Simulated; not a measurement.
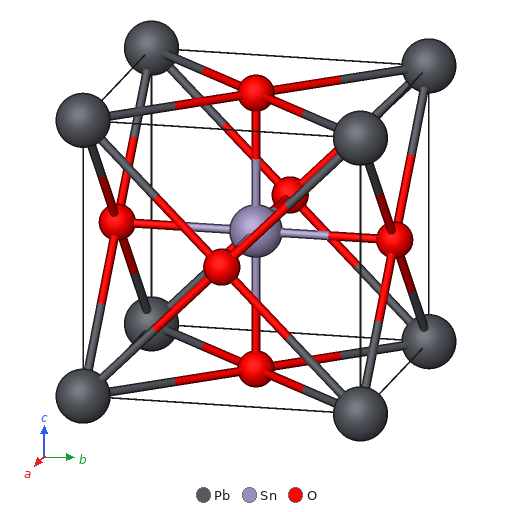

System: SnPbO₃, space group Pm-3m (No. 221) (cell built by us, not taken from a database). The picture shows the conventional cell.

Input file:
```
crystal:
  lattice:
    - [4.0723977882, 0.0, 0.0]
    - [0.0, 4.0723977882, 0.0]
    - [0.0, 0.0, 4.0723977882]
  atoms:
    - { symbol: Pb, position: [0.0, 0.0, 0.0] }
    - { symbol: Sn, position: [0.5, 0.5, 0.5] }
    - { symbol: O, position: [0.5, 0.5, 0.0] }
    - { symbol: O, position: [0.5, 0.0, 0.5] }
    - { symbol: O, position: [0.0, 0.5, 0.5] }
kpoints:
  mp_grid: { grid: [6, 6, 6] }
hamiltonian:
  xc: pbesol
scf:
  occupations: { method: fixed }
phonons:
  method: dfpt
  dielectric: true
  qpoints: [[0, 0, 0]]
  rigid_motions: translations
```

Launched with:
```bash
dft run input.yaml --threads 2 --pin off --max-ram 29491MiB --backend cpu --events-out ev --progress --plain --runs-dir out
```

Computed with an electronic-structure code: perturbation theory at the zone centre of a relaxed insulator, optical modes (intensities summed over a level), dielectric tensors and Born charges, a negative frequency is imaginary, spin-unpolarised plane waves. Level: PBEsol, no spin-orbit coupling.

periodic directions 3; potentials PAW; wave cutoff 420 eV; k mesh 6×6×6.

Predict the infrared spectrum of the zone-centre phonons.

Three modes are imaginary, the softest at 114.5i cm⁻¹, so the structure is dynamically unstable. The strongest infrared line is at 672.6 cm⁻¹, followed by 177.1 (71 % of it).

```
frequency (cm⁻¹)  degeneracy  infrared ((debye/Å)²/amu)
          -114.5           3                       52.1
           142.2           3                          0
           177.1           3                         27
           672.6           3                       38.3
```

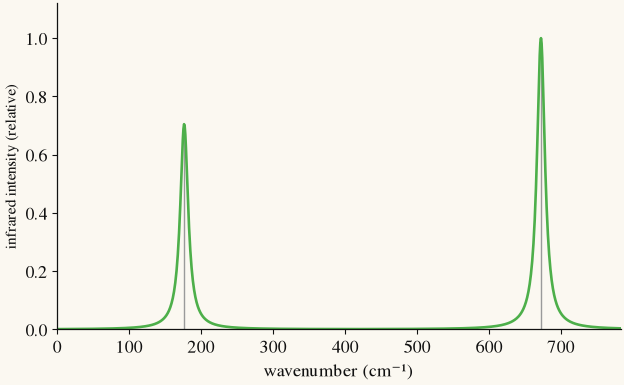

Lines are broadened by Lorentzians of 13 cm⁻¹ full width; the spectrum is scaled to its strongest line. These are zero-field (TO) frequencies; inactive modes don't show. Modes with imaginary frequency are left out of the spectrum.

Limits of the calculation: response not fully shown to be converged on the k mesh.

Time and hardware: the PBEsol phonon run behind this took 83 s of wall time on 2 threads of AMD EPYC 7R13 (Zen 3), with a peak memory of 0.99 GiB. The host was shared, so the time is rough. The program was a development build.
